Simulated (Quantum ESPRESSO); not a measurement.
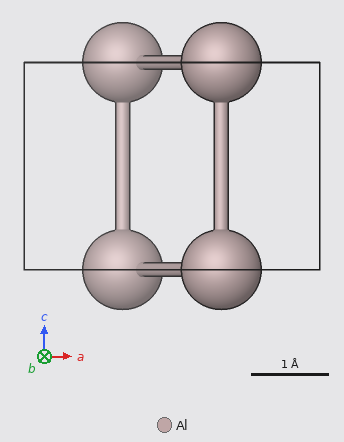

Figure 1. The structure (ball-and-stick view of the cell of the calculation, along the b axis). An atom can appear more than once, as a periodic image.

# Single-point calculation, with input and output: Al

- system: Al (2 atoms in the cell)
- method: Kohn-Sham DFT of a periodic cell, PBE, SG15 PBE 1.2, no spin polarisation (Quantum ESPRESSO 7.5)

The structure was built on a prototype by a generator; it need not be a known phase.

**Input file**
```
&CONTROL
  calculation = 'scf'
  prefix = 'pwscf'
  outdir = './tmp'
  pseudo_dir = './pseudo'
  tprnfor = .true.
  tstress = .true.
  disk_io = 'nowf'
/
&SYSTEM
  ibrav = 0
  nat = 2
  ntyp = 1
  ecutwfc = 75
  nbnd = 18
  occupations = 'smearing'
  smearing = 'gaussian'
  degauss = 0.00999582
/
&ELECTRONS
  conv_thr = 4d-10
  electron_maxstep = 120
  mixing_beta = 0.5
/
ATOMIC_SPECIES
Al    26.9815 Al_ONCV_PBE-1.2.upf
CELL_PARAMETERS angstrom
   4.4916000000    0.0000000000    0.0000000000
  -2.2458000000    3.8898400000    0.0000000000
   0.0000000000    0.0000000000    2.7226000000
ATOMIC_POSITIONS crystal
Al     0.3333300000    0.6666700000    0.0000000000
Al     0.6666700000    0.3333300000    0.0000000000
K_POINTS automatic
8 8 12 0 0 0
```

Command:
```bash
OMP_NUM_THREADS=1 pw.x -in pw.in > pw.out
```

**What the program printed**
```
This program is part of the open-source Quantum ESPRESSO suite
     for quantum simulation of materials; please cite
         "P. Giannozzi et al., J. Phys.:Condens. Matter 21 395502 (2009);
         "P. Giannozzi et al., J. Phys.:Condens. Matter 29 465901 (2017);
         "P. Giannozzi et al., J. Chem. Phys. 152 154105 (2020);
          URL
     in publications or presentations arising from this work. More details at

     Message from routine setup:
     using ibrav=0 with symmetry is DISCOURAGED, use correct ibrav instead

     G-vector sticks info
     --------------------
     sticks:   dense  smooth     PW     G-vecs:    dense   smooth      PW
     Sum        1495    1495    439                28175    28175    4545

     Using Slab Decomposition

     bravais-lattice index     =            0
     lattice parameter (alat)  =       8.4879  a.u.
     unit-cell volume          =     321.0061 (a.u.)^3
     number of atoms/cell      =            2
     number of atomic types    =            1
     number of electrons       =        22.00
     number of Kohn-Sham states=           18
     kinetic-energy cutoff     =      75.0000  Ry
     charge density cutoff     =     300.0000  Ry
     scf convergence threshold =      4.0E-10
     mixing beta               =       0.5000
     number of iterations used =            8  plain     mixing
     Exchange-correlation= PBE
                           (   1   4   3   4   0   0   0)

     celldm(1)=   8.487894  celldm(2)=   0.000000  celldm(3)=   0.000000
     celldm(4)=   0.000000  celldm(5)=   0.000000  celldm(6)=   0.000000

     crystal axes: (cart. coord. in units of alat)
               a(1) = (   1.000000   0.000000   0.000000 )
               a(2) = (  -0.500000   0.866025   0.000000 )
               a(3) = (   0.000000   0.000000   0.606154 )

     reciprocal axes: (cart. coord. in units 2 pi/alat)
               b(1) = (  1.000000  0.577350 -0.000000 )
               b(2) = (  0.000000  1.154700  0.000000 )
               b(3) = (  0.000000 -0.000000  1.649747 )

     PseudoPot. # 1 for Al read from file:
     Al_ONCV_PBE-1.2.upf
     Pseudo is Norm-conserving, Zval = 11.0
     Generated using ONCVPSP code by D. R. Hamann
     Using radial grid of  602 points,  4 beta functions with:
                l(1) =   0
                l(2) =   0
                l(3) =   1
                l(4) =   1

     atomic species   valence    mass     pseudopotential
     Al               11.00    26.98150     Al( 1.00)

      8 Sym. Ops., with inversion, found

   Cartesian axes

     site n.     atom                  positions (alat units)
         1        Al     tau(   1) = (  -0.0000050   0.5773532   0.0000000  )
         2        Al     tau(   2) = (   0.5000050   0.2886723   0.0000000  )

     number of k points=   147  Gaussian smearing, width (Ry)=  0.0100

     Number of k-points >= 100: set verbosity='high' to print them.

     Dense  grid:    28175 G-vectors     FFT dimensions: (  48,  48,  30)

     Initial potential from superposition of free atoms

     starting charge      21.8370, renormalised to      22.0000
     Starting wfcs are random

     Self-consistent Calculation

     iteration #  1     ecut=    75.00 Ry     beta= 0.50
     Davidson diagonalization with overlap
     ethr =  1.00E-02,  avg # of iterations =  8.4

     Threshold (ethr) on eigenvalues was too large:
     Diagonalizing with lowered threshold

     Davidson diagonalization with overlap
     ethr =  1.33E-04,  avg # of iterations =  3.8

     total energy              =    -276.75178601 Ry
     estimated scf accuracy    <       0.02519799 Ry

     iteration #  2     ecut=    75.00 Ry     beta= 0.50
     Davidson diagonalization with overlap
     ethr =  1.15E-04,  avg # of iterations =  1.1

     total energy              =    -276.75167784 Ry
     estimated scf accuracy    <       0.00451194 Ry

     iteration #  3     ecut=    75.00 Ry     beta= 0.50
     Davidson diagonalization with overlap
     ethr =  2.05E-05,  avg # of iterations =  2.8

     total energy              =    -276.75197324 Ry
     estimated scf accuracy    <       0.00015862 Ry

     iteration #  4     ecut=    75.00 Ry     beta= 0.50
     Davidson diagonalization with overlap
     ethr =  7.21E-07,  avg # of iterations =  3.9

     total energy              =    -276.75198025 Ry
     estimated scf accuracy    <       0.00000103 Ry

     iteration #  5     ecut=    75.00 Ry     beta= 0.50
     Davidson diagonalization with overlap
     ethr =  4.70E-09,  avg # of iterations =  2.0

     total energy              =    -276.75198057 Ry
     estimated scf accuracy    <       0.00000017 Ry

     iteration #  6     ecut=    75.00 Ry     beta= 0.50
     Davidson diagonalization with overlap
     ethr =  7.52E-10,  avg # of iterations =  2.0

     total energy              =    -276.75198061 Ry
     estimated scf accuracy    <          6.0E-09 Ry

     iteration #  7     ecut=    75.00 Ry     beta= 0.50
     Davidson diagonalization with overlap
     ethr =  2.71E-11,  avg # of iterations =  2.0

     End of self-consistent calculation

     Number of k-points >= 100: set verbosity='high' to print the bands.

     the Fermi energy is     6.2968 ev

!    total energy              =    -276.75198061 Ry
     estimated scf accuracy    <          2.0E-10 Ry
     smearing contrib. (-TS)   =      -0.00047831 Ry
     internal energy E=F+TS    =    -276.75150230 Ry

     The total energy is F=E-TS. E is the sum of the following terms:
     one-electron contribution =    -212.93366297 Ry
     hartree contribution      =      87.28850811 Ry
     xc contribution           =     -31.14148460 Ry
     ewald contribution        =    -119.96486283 Ry

     convergence has been achieved in   7 iterations

     Forces acting on atoms (cartesian axes, Ry/au):

     atom    1 type  1   force =     0.00001162   -0.00000671    0.00000000
     atom    2 type  1   force =    -0.00001162    0.00000671    0.00000000

     Total force =     0.000019     Total SCF correction =     0.000001

     Computing stress (Cartesian axis) and pressure

          total   stress  (Ry/bohr**3)                   (kbar)     P=       17.31
   0.00012798   0.00000008   0.00000000           18.83        0.01        0.00
   0.00000008   0.00012807   0.00000000            0.01       18.84        0.00
   0.00000000   0.00000000   0.00009706            0.00        0.00       14.28

=------------------------------------------------------------------------------=
   JOB DONE.
=------------------------------------------------------------------------------=
```

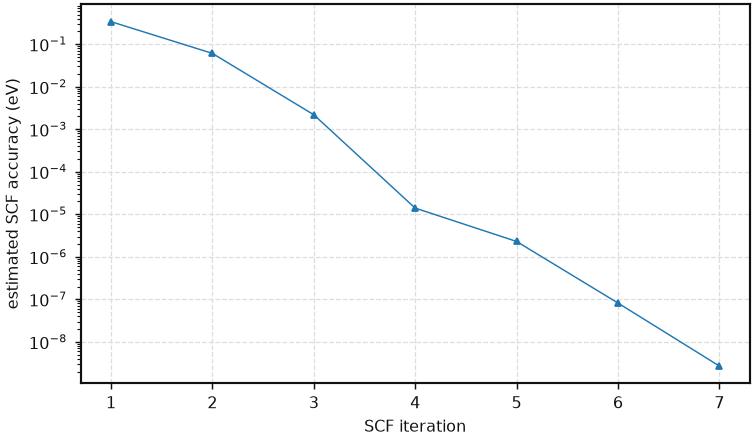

Figure 2. Convergence of the self-consistent field: estimated SCF accuracy against the iteration. The field takes 7 iterations in all.

**Key numbers**

```csv
quantity,value
outcome,converged
space group (tolerance 0.01 Å),P6/mmm (191)
electrons treated,22
free energy,−3765.4025 eV
Fermi energy,6.297 eV
gap on the k-point mesh,none (metallic)
pressure,1.73 GPa
largest force (length of the vector),under 0.001 eV/Å
hardware,"1 thread of Arm Neoverse V2, 24 GiB of memory available, shared host"
wall time,86 s
peak memory,0.19 GiB
```
